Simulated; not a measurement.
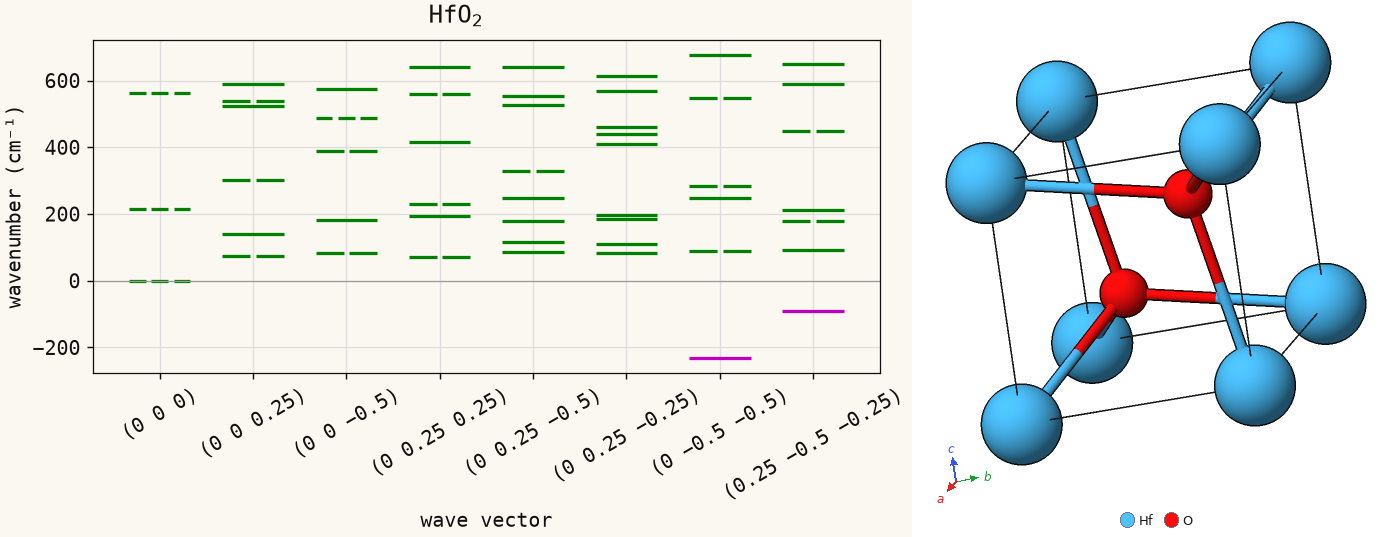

The figure shows the phonon frequencies at several wave vectors (in fractions of the reciprocal vectors of the given cell) for HfO₂, space group Fm-3m (No. 225) (cell built by us, not taken from a database). Imaginary frequencies are drawn as negative. The cell is drawn beside the plot.

Starting cell:
```yaml
crystal:
  lattice:
    - [0.00000, 2.54880, 2.54880]
    - [2.54880, 0.00000, 2.54880]
    - [2.54880, 2.54880, 0.00000]
  atoms:
    - { symbol: Hf, position: [0.00000, 0.00000, 0.00000] }
    - { symbol: O, position: [0.75000, 0.75000, 0.75000] }
    - { symbol: O, position: [0.25000, 0.25000, 0.25000] }
```

Computed with an electronic-structure code: harmonic phonon frequencies at the irreducible points of a q mesh with atoms at rest in the given cell, q in fractions of the reciprocal cell vectors, no long-range term at q = 0, imaginary frequencies are negative, the first points where there are many; plane waves with PAW datasets. Level: PBE, no spin polarisation.

wave cutoff 420 eV; k mesh 8×8×8; occupations fixed; pressure 0 GPa; phonon method linear response; q mesh 4×4×4.

> What do the frequencies say about stability?

Two modes are imaginary at (0 −0.5 −0.5) and (0.25 −0.5 −0.25), the softest at 230.4i cm⁻¹, so the structure is dynamically unstable.

> What is the highest frequency?

The highest mode among the wave vectors computed lies at 675.9 cm⁻¹, at (0 −0.5 −0.5) (at the zone centre itself the field of polar modes is left out).

Limits of the calculation: vibrations at or below zero.

The computed values:

```csv
at,frequency (cm⁻¹)
(0 0 0),0.0
(0 0 0),0.0
(0 0 0),0.0
(0 0 0),216.0
(0 0 0),216.0
(0 0 0),216.0
(0 0 0),563.3
(0 0 0),563.3
(0 0 0),563.3
(0 0 0.25),73.0
(0 0 0.25),73.0
(0 0 0.25),141.1
(0 0 0.25),302.8
(0 0 0.25),302.8
(0 0 0.25),522.9
(0 0 0.25),538.4
(0 0 0.25),538.4
(0 0 0.25),591.1
(0 0 -0.5),81.9
(0 0 -0.5),81.9
(0 0 -0.5),183.2
(0 0 -0.5),388.0
(0 0 -0.5),388.0
(0 0 -0.5),488.4
(0 0 -0.5),497.9
(0 0 -0.5),497.9
(0 0 -0.5),573.6
(0 0.25 0.25),71.5
(0 0.25 0.25),71.5
(0 0.25 0.25),193.0
(0 0.25 0.25),230.4
(0 0.25 0.25),230.4
(0 0.25 0.25),416.0
(0 0.25 0.25),558.9
(0 0.25 0.25),558.9
(0 0.25 0.25),639.1
(0 0.25 -0.5),85.1
(0 0.25 -0.5),114.7
(0 0.25 -0.5),180.2
(0 0.25 -0.5),247.6
(0 0.25 -0.5),328.7
(0 0.25 -0.5),331.5
(0 0.25 -0.5),527.8
(0 0.25 -0.5),553.6
(0 0.25 -0.5),640.0
(0 0.25 -0.25),82.6
(0 0.25 -0.25),111.2
(0 0.25 -0.25),184.1
(0 0.25 -0.25),196.8
(0 0.25 -0.25),411.2
(0 0.25 -0.25),440.3
(0 0.25 -0.25),459.5
(0 0.25 -0.25),568.9
(0 0.25 -0.25),614.5
(0 -0.5 -0.5),-230.4
(0 -0.5 -0.5),89.2
(0 -0.5 -0.5),89.2
(0 -0.5 -0.5),248.9
(0 -0.5 -0.5),285.2
(0 -0.5 -0.5),285.2
```
(the first 60 of 72 rows)

The PBE phonon run behind this needed 9.1 min on one thread of Arm Neoverse V1, with a peak memory of 1.2 GiB. Command: `dft run input.yaml --threads 1 --pin off --max-ram 2048MiB --backend cpu --events-out ev --progress --plain --runs-dir out`. The host was shared with other jobs. The program was a development build.
